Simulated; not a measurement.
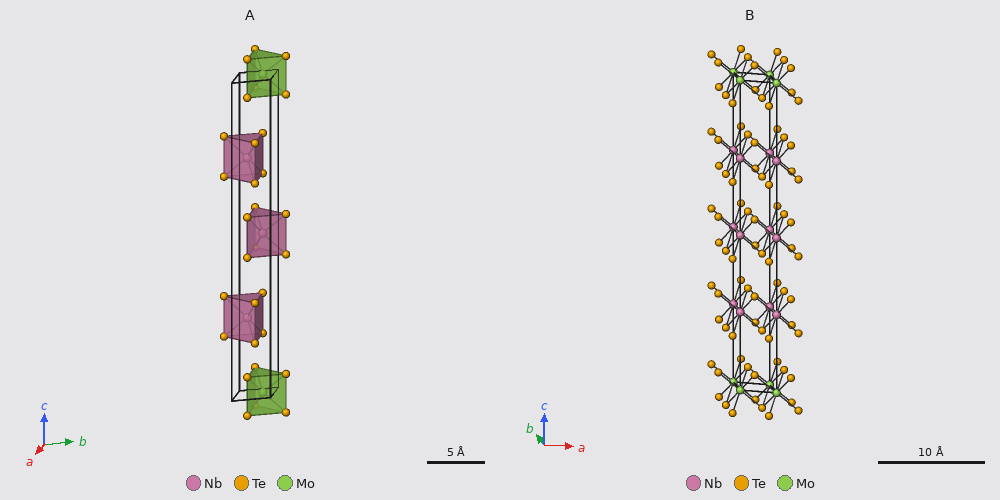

Two structures of Nb3Te8Mo, each relaxed to rest (conventional cells in solid outline, small ones repeated, not to one scale). Method: DFT PBE, scalar-relativistic, plane waves, PAW, without spin polarisation.

> Which two forms are compared?

A: 12 atoms a cell on a primitive hexagonal lattice, P-6m2. B: 12 atoms a cell on a primitive hexagonal lattice, P-3m1.

> Which structure wins energetically, and by what margin?

A is lower, by 55 meV/atom at this level of theory (energies at zero smearing). Volumes: A 28.2, B 28.7 Å³/atom.

One or both may be structure types tried for this composition rather than known phases.

Time and hardware: of two timed runs behind this (PBE cell relaxation), the shorter took 4.7 min of wall time and the longer 5.3 min, on 4 threads of Intel Xeon at 2.7 GHz. Shared hosts; development build.
